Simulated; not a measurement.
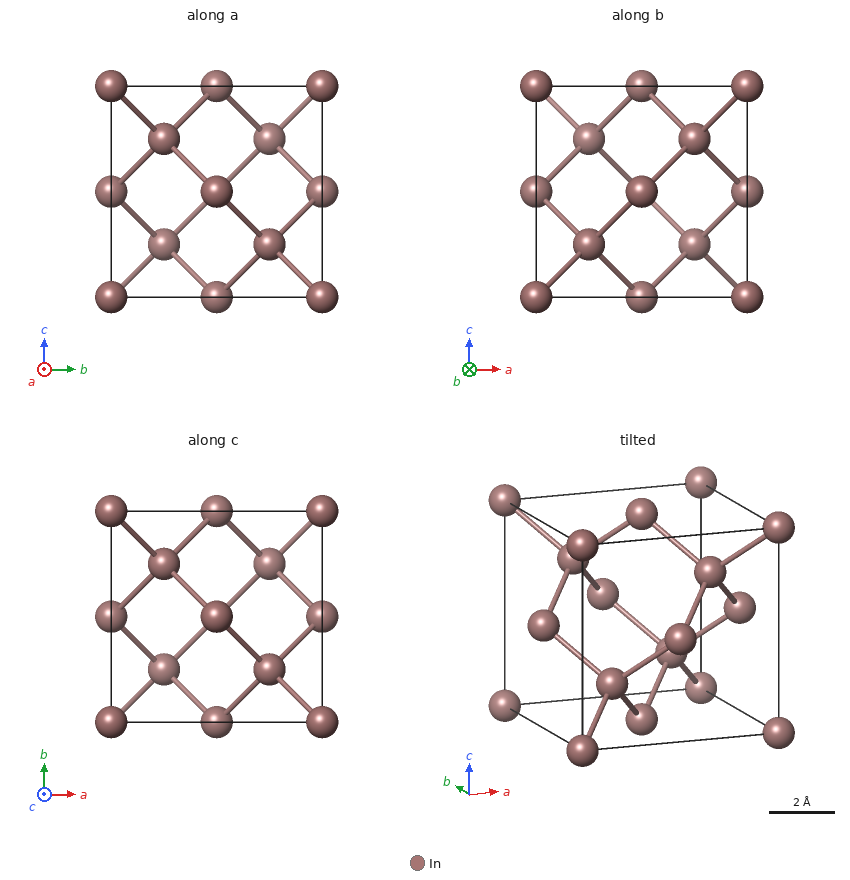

Ball-and-stick drawing of the structure, looking along the a axis, along the b axis, along the c axis and slightly off an axis. Thin lines show the conventional unit cell, with boundary atoms drawn in all their periodic places.

Lattice parameters: a = 6.549 Å, b = 6.549 Å, c = 6.549 Å, α = 90.00°, β = 90.00°, γ = 90.00°. Put a along x and b in the xy plane.

Write the structure as a POSCAR file.

Answer.
```
In
1.0
     6.549    0.000    0.000
     0.000    6.549    0.000
     0.000    0.000    6.549
In
8
Direct
  0.7500 0.7500 0.2500
  0.0000 0.5000 0.5000
  0.7500 0.2500 0.7500
  0.0000 0.0000 0.0000
  0.2500 0.7500 0.7500
  0.5000 0.5000 0.0000
  0.2500 0.2500 0.2500
  0.5000 0.0000 0.5000
```

The model was built from a structure type filled with this element by a generator (whether the element takes this form wasn't checked). Earlier steps of the study may have refined or changed the cell and positions. It was run through an electronic-structure code as a DFT input.

Run time: the run behind this (2 atoms in its input) took 1.8 s of wall time on 2 threads (processor not recorded). The program was a development build.
